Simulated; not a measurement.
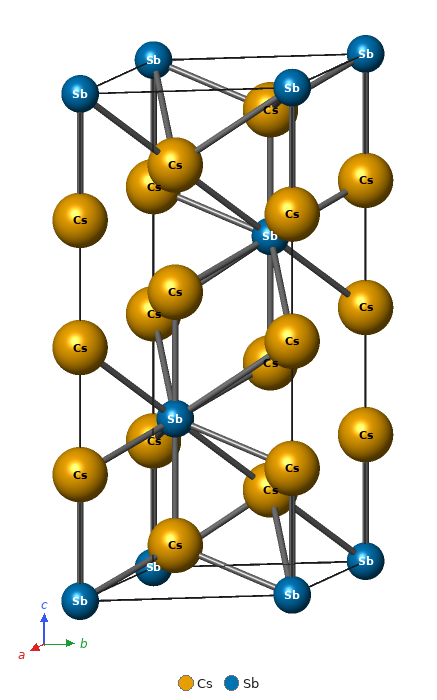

A ball-and-stick rendering, viewed slightly off an axis. Lines trace the edges of the conventional unit cell.

Cs$_{3}$Sb, space group R-3m (No. 166), a = 6.646 Å, b = 6.646 Å, c = 15.876 Å, α = 90.00°, β = 90.00°, γ = 120.00°. The structure was taken from a structure type filled with these elements by a generator (whether the compound takes this form wasn't checked). The cell was then strained or its atoms displaced on purpose. It went into a calculation with the program.

This one geometry was computed with an electronic-structure code (DFT, plane waves, PAW) at three levels of theory: r2SCAN, HSE06 and PBE. It was relaxed with r2SCAN and then strained.

How does the band gap change with the level of theory?

Answer. PBE: a gap of 0.63 eV, indirect; r2SCAN: a gap of 1.15 eV, indirect; HSE06: a gap of 1.18 eV, indirect.

Collect the results in a table.

Answer.
| level | cutoff (eV) | k-mesh of the run's cell | gap (eV) | pressure (GPa) |
| --- | --- | --- | --- | --- |
| r2SCAN | 500 | 6×6×6 | 1.15 | -0.3 |
| HSE06 | 420 | 4×4×4 | 1.18 | -0.2 |
| PBE | 420 | 6×6×6 | 0.63 | 0.1 |

Gaps are taken on the k-mesh, the band path or extra points of each run.

Wall time of the runs with 4 atoms in the input: PBE single point, 1.2 s; r2SCAN single point, 2.6 s; HSE06 single point, 57 s. They ran on 4 threads of AMD EPYC 9R45 (Zen 5). The times give a sense of scale, and aren't a controlled comparison. The hosts were shared, so the times are rough. The program was a development build.
